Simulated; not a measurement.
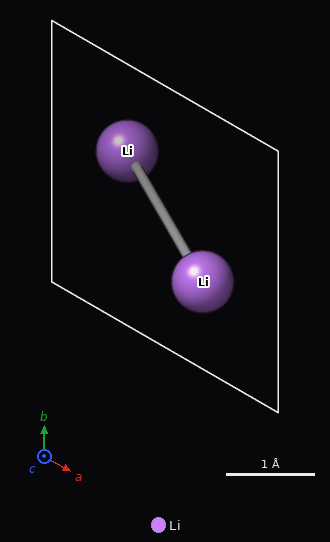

Figure 1. The structure (ball-and-stick view of the cell of the calculation, along the c axis). An atom can appear more than once, as a periodic image. Near neighbours in the periodic cell (some may lie outside the picture): Li has 12 Li at 2.99 Å.

Run report: Li, band-structure calculation

System: Li (2 atoms in the cell).
Method: DFT, LDA, PAW with the program's default frozen-core files, scalar-relativistic, no spin polarisation.

It belongs to a series of runs on one base structure; here: volume scaled by 1, PAW files.

## Log
```
Engine: dft, aarch64-unknown-linux-gnu
Pseudopotentials: kind: paw
Pseudopotential: Li, paw, valence charge 3, recommended cutoff 420 eV (normal), Li.paw
Functional definition: SPW92
  exchange = slater_x
  correlation = pw_c
Crystal: 2 atoms, lattice volume = 37.928 Å³
Basis set: ecut = 420 eV, 713 PW (Γ)
Bands: 7, of which v1, the nominal top of the filled ones, is band 3 counted from 1 (2 counted from 0)
Symmetry: 24 space group operations
Space group: P63/mmc (ITA 194), of the structure as read, at distance tolerance 3.4e-5 Å
k-points: 120 of 1568
Non-local potential: Li, projectors of the file, l = 0: 3, l = 1: 2, l = 2: 1
PAW form: soft (Blöchl's): semilocal exchange-correlation on the pseudo side does not see the compensation charge
PAW one-centre angular grid: Li, 110 points (default); XC on 64 Gauss nodes
Initial density: superposition of atomic densities (neutral atoms: chi_scale 0, normalization atom), corrected by the library's trained network
Initial wavefunctions: pseudopotential atomic-orbital guess
Functional: x = slater, c = lda
SCF iter   1: F=—  HF=-403.297888 eV  |F-HF|=—  |Δ(HF+E_count)|=         —  Δρ=4.62e-3  dr2=2.18e-3  ethr=1.77e-3  ⟨swp⟩=3.0  Hψ=5759  notcnv=0
preconditioner: auto → none  [metal: Δε(μ)=0.035 eV  Ē_g=6.589 eV  σ=0.050 eV  W_gap=0.17  n_scr=2 (ndim 8)  ℏωp=8.5 eV  f_vac=0.000  D(μ)=0.99/eV (n_scr^D=2)  sad-step TF]
SCF iter   2: F=—  HF=-403.290369 eV  |F-HF|=—  |Δ(HF+E_count)|=   7.52e-3  Δρ=2.06e-3  dr2=4.51e-4  ethr=3.64e-5  ⟨swp⟩=2.0  Hψ=2565  notcnv=0  defer=3
SCF iter   3: F=—  HF=-403.289025 eV  |F-HF|=—  |Δ(HF+E_count)|=   1.34e-3  Δρ=1.43e-4  dr2=3.14e-6  ethr=7.51e-6  ⟨swp⟩=2.0  Hψ=1474  notcnv=0  defer=3
SCF iter   4: F=—  HF=-403.289030 eV  |F-HF|=—  |Δ(HF+E_count)|=   4.53e-6  Δρ=5.69e-6  dr2=8.61e-9  ethr=5.24e-8  ⟨swp⟩=1.8  Hψ=965  notcnv=0  defer=3
iter 5 did not close the SCF: its close was put off for the readings that it lacked (scf_convergence_deferred on its scf_iter line)
SCF iter   5: F=-403.289030 eV  HF=-403.289030 eV  |F-HF|=5.51e-12  |Δ(HF+E_count)|=   1.09e-8  Δρ=1.97e-7  dr2=1.41e-11  ethr=1.44e-10  ⟨swp⟩=1.8  Hψ=986  notcnv=0  defer=3
SCF iter   6: F=-403.289030 eV  HF=-403.289030 eV  |F-HF|=1.14e-13  |Δ(HF+E_count)|=  1.76e-12  Δρ=8.63e-9  dr2=2.43e-14  ethr=1.00e-12  ⟨swp⟩=2.9  Hψ=2842  notcnv=0
SCF 1 converged in 6 iterations: F = -403.289030 eV  dr2 = 2.43e-14
  greatest PAW one-centre occupation: 1.000 electrons in one spin orbital (limit 2), on the Li atom at site 1 (counted from 0), in its partial waves of l = 0
NSCF: frozen V_eff on 65 k-points
SCF converged after 6 iterations
Free energy (F): -403.289030 eV
Harris-Foulkes:  -403.289030 eV  (|F-HF|=1.14e-13)
Internal energy: -403.280998 eV  (E = F + TS)
E sigma→0 (E₀):  -403.285014 eV
Entropy (-TS):   -0.008032 eV (-4.016 meV/atom)
Fermi energy:    1.094723 eV
--- Per-component energies (eV) ---
  E_band       = -177.959158
  E_kinetic    = 42.788799
  E_local      = -259.447371  (includes V_loc(G=0)·N_el)
  E_nonlocal   = -66.119603
  E_hartree    = 76.692607
  E_xc         = -19.890262
  E_vxc        = -25.919606  (∫ρ·V_xc dr)
  E_paw        = -36.946191  (= ΣΔE_a)
  E_vpaw       = -22.646601  (= ΣTr[D̂ρ^β])
  E_aug_tail   = 0.000010  (compensation charges beyond the density's cutoff)
  E_ewald      = -140.358987
  E_smearing   = -0.008032  (= −TS)
  E_closure    = 0.000000  (closes the sum)
  Σ components = -403.289030   (vs F -403.289030, Δ=0.00e0)
--- Forces (eV/Å), atoms counted from 1 ---
  atom   1  Li     0.00000000     0.00000000     0.00000000
  atom   2  Li     0.00000000    -0.00000000     0.00000000
  max |Σ_I F_I| component: 1.16e-18 eV/Å
--- Stress (GPa, compression-positive) ---
        0.004239       0.000000      -0.000000
        0.000000       0.004239      -0.000000
       -0.000000      -0.000000       0.009022
  P = ⅓ Tr σ = 0.0058 GPa (0.058 kbar)
--- Band table (eV; the first three rows and the last of 120) ---
  k-point 0: bands = ["-44.3784", "-44.3521", "-2.4679", "1.0685", "4.3032", "13.9340", "13.9340"]
  k-point 1: bands = ["-44.3775", "-44.3531", "-2.3977", "0.7055", "4.8413", "14.0044", "14.0044"]
  k-point 2: bands = ["-44.3746", "-44.3560", "-2.1869", "-0.0088", "6.0777", "13.3790", "14.2078"]
  k-point 119: bands = ["-44.3461", "-44.3461", "3.0569", "3.0569", "4.2061", "4.2061", "7.8527"]
--- Löwdin populations: 2 sites ---
  site symbol       q [e]
     0     Li      2.9081
     1     Li      2.9081
  spilling = 0.030643 (of n_electrons = 6.000000)
```

## File dos.tsv
```
# E-E_F[eV]	g_bin_mean(E)[states/eV]	N(E)
# format = dft-dos/2
# fermi_ev = 1.094723
# fermi_mp_grid = 14 14 8
# fermi_mp_shift = 0 0 0
# tetrahedron_fermi_ev = 1.110730
# g_bin_mean(E): the states in a bin one row spacing wide, centred on E, divided by that spacing. States that the method places at a single energy (under output.dos.method: tetrahedron, those of a tetrahedron whose four corners have one energy) are counted whole in the row whose bin holds that energy (on the edge of two bins, in the lower row). The sum of g_bin_mean over a run of rows, times the row spacing, is the number of states from half a spacing under the first of them to half a spacing over the last (a plain sum, not the trapezoid rule).
-14.000000	0.000000e0	4.000000e0
-13.800000	0.000000e0	4.000000e0
-13.600000	0.000000e0	4.000000e0
-13.400000	0.000000e0	4.000000e0
-13.200000	0.000000e0	4.000000e0
-13.000000	0.000000e0	4.000000e0
-12.800000	0.000000e0	4.000000e0
-12.600000	0.000000e0	4.000000e0
-12.400000	0.000000e0	4.000000e0
-12.200000	0.000000e0	4.000000e0
-12.000000	0.000000e0	4.000000e0
-11.800000	0.000000e0	4.000000e0
-11.600000	0.000000e0	4.000000e0
-11.400000	0.000000e0	4.000000e0
-11.200000	0.000000e0	4.000000e0
-11.000000	0.000000e0	4.000000e0
-10.800000	0.000000e0	4.000000e0
-10.600000	0.000000e0	4.000000e0
-10.400000	0.000000e0	4.000000e0
-10.200000	0.000000e0	4.000000e0
-10.000000	0.000000e0	4.000000e0
-9.800000	0.000000e0	4.000000e0
-9.600000	0.000000e0	4.000000e0
-9.400000	0.000000e0	4.000000e0
-9.200000	0.000000e0	4.000000e0
-9.000000	0.000000e0	4.000000e0
-8.800000	0.000000e0	4.000000e0
-8.600000	0.000000e0	4.000000e0
-8.400000	0.000000e0	4.000000e0
-8.200000	0.000000e0	4.000000e0
-8.000000	0.000000e0	4.000000e0
-7.800000	0.000000e0	4.000000e0
-7.600000	0.000000e0	4.000000e0
-7.400000	0.000000e0	4.000000e0
-7.200000	0.000000e0	4.000000e0
-7.000000	0.000000e0	4.000000e0
-6.800000	0.000000e0	4.000000e0
-6.600000	0.000000e0	4.000000e0
-6.400000	0.000000e0	4.000000e0
-6.200000	0.000000e0	4.000000e0
-6.000000	0.000000e0	4.000000e0
-5.800000	0.000000e0	4.000000e0
-5.600000	0.000000e0	4.000000e0
-5.400000	0.000000e0	4.000000e0
-5.200000	0.000000e0	4.000000e0
-5.000000	0.000000e0	4.000000e0
-4.800000	0.000000e0	4.000000e0
-4.600000	0.000000e0	4.000000e0
-4.400000	0.000000e0	4.000000e0
-4.200000	0.000000e0	4.000000e0
-4.000000	0.000000e0	4.000000e0
-3.800000	0.000000e0	4.000000e0
-3.600000	6.729197e-3	4.000000e0
-3.400000	1.501424e-1	4.013625e0
-3.200000	2.446902e-1	4.054507e0
-3.000000	3.113550e-1	4.109817e0
-2.800000	3.614659e-1	4.177632e0
-2.600000	4.100895e-1	4.254585e0
-2.400000	4.513629e-1	4.341136e0
-2.200000	4.874009e-1	4.434936e0
-2.000000	5.271641e-1	4.536463e0
-1.800000	5.596169e-1	4.645250e0
-1.600000	5.922062e-1	4.760377e0
-1.400000	6.274986e-1	4.882276e0
-1.200000	6.605863e-1	5.011211e0
-1.000000	6.941716e-1	5.146569e0
-0.800000	7.334108e-1	5.289195e0
-0.600000	7.793390e-1	5.440209e0
-0.400000	8.358021e-1	5.601354e0
-0.200000	9.735854e-1	5.777329e0
0.000000	1.014304e0	5.983685e0
0.200000	9.643246e-1	6.181452e0
0.400000	9.510560e-1	6.374213e0
0.600000	8.918380e-1	6.557489e0
0.800000	8.632694e-1	6.732862e0
1.000000	8.395951e-1	6.902258e0
1.200000	9.122747e-1	7.075915e0
1.400000	9.345617e-1	7.268786e0
1.600000	7.686911e-1	7.434171e0
1.800000	7.308424e-1	7.582831e0
2.000000	7.192000e-1	7.730330e0
2.200000	4.312863e-1	7.847584e0
2.400000	2.743122e-1	7.916176e0
2.600000	1.708657e-1	7.959481e0
2.800000	1.763924e-1	7.986389e0
3.000000	2.204811e-1	8.037083e0
3.200000	2.646540e-1	8.075289e0
3.400000	5.843684e-1	8.157382e0
3.600000	8.001855e-1	8.297223e0
3.800000	1.361986e0	8.491678e0
4.000000	1.729925e0	8.845144e0
4.200000	1.139368e0	9.125941e0
4.400000	9.296121e-1	9.325137e0
4.600000	8.500072e-1	9.503453e0
4.800000	7.975594e-1	9.664877e0
5.000000	8.397797e-1	9.828868e0
5.200000	8.597846e-1	9.998784e0
5.400000	8.729658e-1	1.017597e1
5.600000	7.648550e-1	1.033818e1
5.800000	7.044380e-1	1.048437e1
6.000000	6.862101e-1	1.062245e1
6.200000	9.604801e-1	1.077314e1
6.400000	1.301778e0	1.101849e1
6.600000	1.112768e0	1.125713e1
6.800000	1.011758e0	1.147157e1
7.000000	9.048442e-1	1.166087e1
7.200000	8.507084e-1	1.183528e1
7.400000	8.114615e-1	1.200225e1
7.600000	7.576151e-1	1.215868e1
7.800000	7.233231e-1	1.230650e1
8.000000	6.962039e-1	1.244827e1
```

## File populations.tsv
```
# site	symbol	l	j	q
# orbitals = lowdin
# n_electrons = 6.000000
# spilling = 0.030643
0	Li	0_1S	-	1.977245
0	Li	0_2S	-	0.930827
1	Li	0_1S	-	1.977245
1	Li	0_2S	-	0.930827
```

## File rho_z.tsv
```
# z_ang	rho[e/angstrom^3]
# format = dft-planar-average/11
# lattice	2.994668731	0.000000000	0.000000000
# lattice	-1.497334365	2.593459197	0.000000000
# lattice	0.000000000	0.000000000	4.883487488
# sites	2
# site	3	0.000000000	1.728972798	1.220871872
# site	3	1.497334365	0.864486399	3.662615616
0.000000	5.708724e-2
0.135652	5.709365e-2
0.271305	5.706548e-2
0.406957	5.785439e-2
0.542610	6.090794e-2
0.678262	7.816139e-2
0.813915	1.439474e-1
0.949567	2.756267e-1
1.085219	4.214134e-1
1.220872	4.862833e-1
1.356524	4.214134e-1
1.492177	2.756267e-1
1.627829	1.439474e-1
1.763482	7.816139e-2
1.899134	6.090794e-2
2.034786	5.785439e-2
2.170439	5.706548e-2
2.306091	5.709365e-2
2.441744	5.708724e-2
2.577396	5.709365e-2
2.713049	5.706548e-2
2.848701	5.785439e-2
2.984353	6.090794e-2
3.120006	7.816139e-2
3.255658	1.439474e-1
3.391311	2.756267e-1
3.526963	4.214134e-1
3.662616	4.862833e-1
3.798268	4.214134e-1
3.933920	2.756267e-1
4.069573	1.439474e-1
4.205225	7.816139e-2
4.340878	6.090794e-2
4.476530	5.785439e-2
4.612183	5.706548e-2
4.747835	5.709365e-2
```

## File v_z.tsv
```
# z_ang	v_es[eV]	v_tot[eV]
# format = dft-planar-average/11
# xc	lda
# density_cutoff_ev	1680
# datasets	Li=:simpson_from_first_knot:soft
# lattice	2.994668731	0.000000000	0.000000000
# lattice	-1.497334365	2.593459197	0.000000000
# lattice	0.000000000	0.000000000	4.883487488
# sites	2
# site	3	0.000000000	1.728972798	1.220871872
# site	3	1.497334365	0.864486399	3.662615616
0.000000	3.023259e0	-3.601088e0
0.135652	2.931600e0	-3.691243e0
0.271305	2.645653e0	-3.978119e0
0.406957	2.212988e0	-4.434548e0
0.542610	1.458983e0	-5.274185e0
0.678262	2.696173e-1	-6.642734e0
0.813915	-1.073253e0	-8.243324e0
0.949567	-2.309273e0	-9.752920e0
1.085219	-3.210289e0	-1.086257e1
1.220872	-3.546583e0	-1.127676e1
1.356524	-3.210289e0	-1.086257e1
1.492177	-2.309273e0	-9.752920e0
1.627829	-1.073253e0	-8.243324e0
1.763482	2.696173e-1	-6.642734e0
1.899134	1.458983e0	-5.274185e0
2.034786	2.212988e0	-4.434548e0
2.170439	2.645653e0	-3.978119e0
2.306091	2.931600e0	-3.691243e0
2.441744	3.023259e0	-3.601088e0
2.577396	2.931600e0	-3.691243e0
2.713049	2.645653e0	-3.978119e0
2.848701	2.212988e0	-4.434548e0
2.984353	1.458983e0	-5.274185e0
3.120006	2.696173e-1	-6.642734e0
3.255658	-1.073253e0	-8.243324e0
3.391311	-2.309273e0	-9.752920e0
3.526963	-3.210289e0	-1.086257e1
3.662616	-3.546583e0	-1.127676e1
3.798268	-3.210289e0	-1.086257e1
3.933920	-2.309273e0	-9.752920e0
4.069573	-1.073253e0	-8.243324e0
4.205225	2.696173e-1	-6.642734e0
4.340878	1.458983e0	-5.274185e0
4.476530	2.212988e0	-4.434548e0
4.612183	2.645653e0	-3.978119e0
4.747835	2.931600e0	-3.691243e0
```

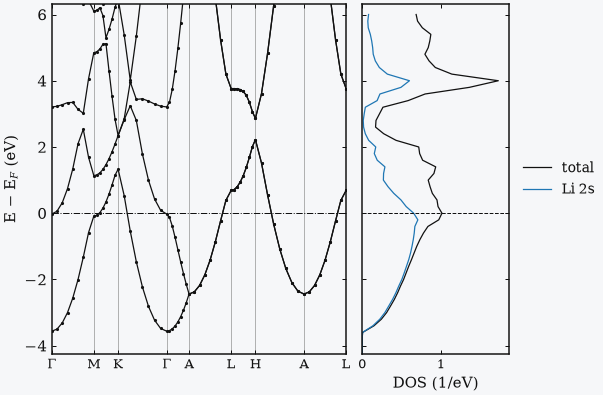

Figure 2. Band structure along Γ–M–K–Γ–A–L–H–A–L and density of states (projected on Löwdin-orthogonalised atomic shells), with energies from the Fermi level. Bands cross the Fermi level: a metal at this level of theory.

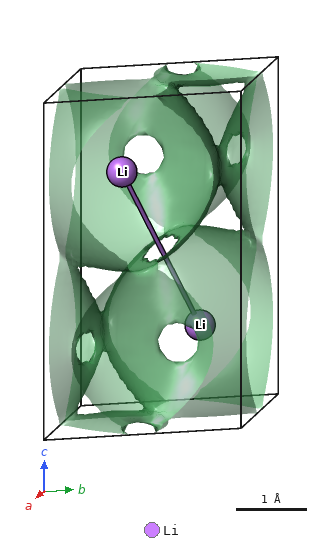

Figure 3. Isosurface of the ELF at 0.55 (green), seen slightly off an axis. Only the valence region is drawn (cores and ρ < 0.01 e/Å³ removed). Sticks mark near contacts. The outline is the cell set on symmetry axes. The ELF exceeds this value in one network that runs through the whole crystal, counted in one cell of 2 atoms. Profiles from the grid: Li–Li (2.99 Å): the ELF is about 0.55 at the midpoint, which marks nearly free electrons, as in a simple metal. In a PAW calculation such maps are meaningful between the atoms, not at the nuclei.

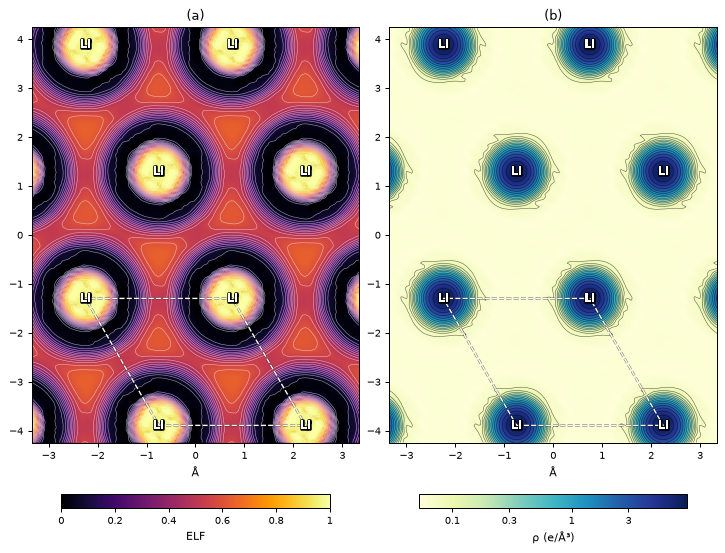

Figure 4. (a) ELF; (b) valence charge density (pseudo) on the (001) plane of the conventional cell. Li–Li (2.99 Å): the density is about 0.06 e/Å³ at the midpoint; the ELF is about 0.50 at the midpoint (nearly free electrons, as in a simple metal). Away from the nuclei the density in this plane falls to 0.05 e/Å³ at its lowest. The ELF has a maximum of about 0.65 in the space between the atoms. The strong features right at Li lie inside the PAW spheres (semicore, d or f shells) and say nothing about bonding.

This output came from the following input.

## Input file
```yaml
crystal:
  lattice:
    - [2.9946687308, 0.0, 0.0]
    - [-1.4973343654, 2.5934591968, 0.0]
    - [0.0, 0.0, 4.883487488]
  atoms:
    - { symbol: Li, position: [0.3333333333, 0.6666666667, 0.25] }
    - { symbol: Li, position: [0.6666666667, 0.3333333333, 0.75] }
kpoints:
  mp_grid: { grid: [14, 14, 8] }
  band_path:
    path:
      - [0.0, 0.0, 0.0]
      - [0.5, 0.0, 0.0]
      - [0.3333333333, 0.3333333333, 0.0]
      - [0.0, 0.0, 0.0]
      - [0.0, 0.0, 0.5]
      - [0.5, 0.0, 0.5]
      - [0.3333333333, 0.3333333333, 0.5]
      - [0.0, 0.0, 0.5]
      - [0.5, 0.0, 0.5]
    npoints: 8
scf:
  occupations: { method: fermi_dirac, width: 0.05 }
hamiltonian:
  xc: lda
  pseudopotentials: { kind: paw }
output:
  forces: true
  stress: true
  eigenvalues: true
  populations: true
  dos: { projected: true, de: 0.2, e_range: [-14, 8] }
  write_density: true
  write_potential: true
  elf: true
  volumetric_format: npy
```

Launched with:
```bash
dft run input.yaml --threads 1 --pin off --max-ram 2048MiB --backend cpu --events-out ev --progress --plain --runs-dir out
```

## Results in brief

| quantity | value |
| --- | --- |
| outcome | converged |
| space group (tolerance 0.01 Å) | P6₃/mmc (194) |
| electrons treated | 6 |
| free energy | −403.2890 eV |
| Fermi energy | 1.095 eV |
| pressure | 0.01 GPa |
| electronic character | metal |
| largest force (length of the vector) | under 0.001 eV/Å |
| hardware | 1 thread of Arm Neoverse V2, 112 GiB of memory available, shared host |
| wall time | 2.2 s |
| peak memory | 0.29 GiB |
